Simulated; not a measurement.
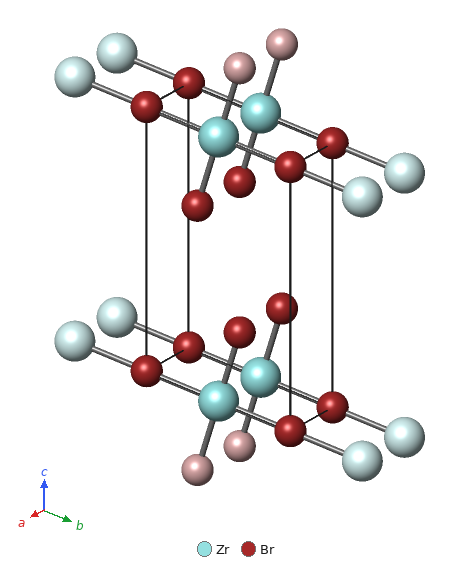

A ball-and-stick rendering, viewed slightly off an axis. One cell (the run's own, in a reduced setting) is framed, with atoms on its boundary repeated. Every bond is drawn to its end, so some atoms lie outside the box, in fainter colours.

```xyz
4
Lattice="0.0000 0.0000 3.7723 -5.3485 0.0000 0.0000 2.6742 -8.5373 0.0000" Properties=species:S:1:pos:R:3 pbc="T T T"
Zr   -2.6742    0.0000    0.0000
Br   -2.6742   -2.5064    0.0000
Br    0.0000   -6.0309    0.0000
Br    2.6742   -8.5373    0.0000
```

The calculation: unnamed code, DFT PBE, scalar-relativistic, plane waves, PAW, with a basis cut at 420 eV, k-points about 0.14 Å⁻¹ apart, Gaussian smearing of 0.1 eV, no spin polarisation.

List the Bader charges.

Answer. Zr +1.65 e; Br -0.61 to -0.52 e.

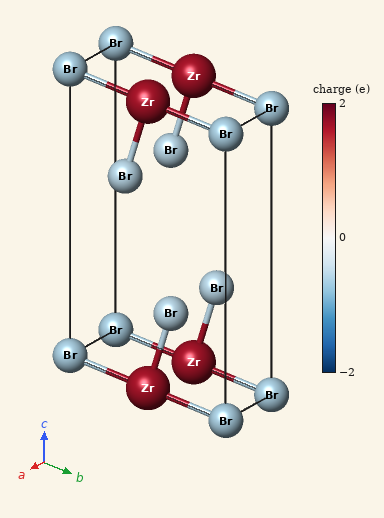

The atoms coloured by those charges.

The structure comes from a random cell made by a generator, so it need not be a real form of the compound. Earlier steps of the study, as a rule a relaxation of our own, may have changed the cell and positions, so they can lie some per cent off the listed ones. It went into a calculation with the program.

Run time: the PBE single point behind this (4 atoms in its input) needed 2.1 min (wall time) on one thread of AMD EPYC 7B13 (Zen 3), with a peak memory of 1.3 GiB. Launch command: `dft run input.yaml --threads 1 --pin off --max-ram 2560MiB --backend cpu --events-out ev --progress --plain --runs-dir out`. The host was shared with other jobs. The program was a development build.
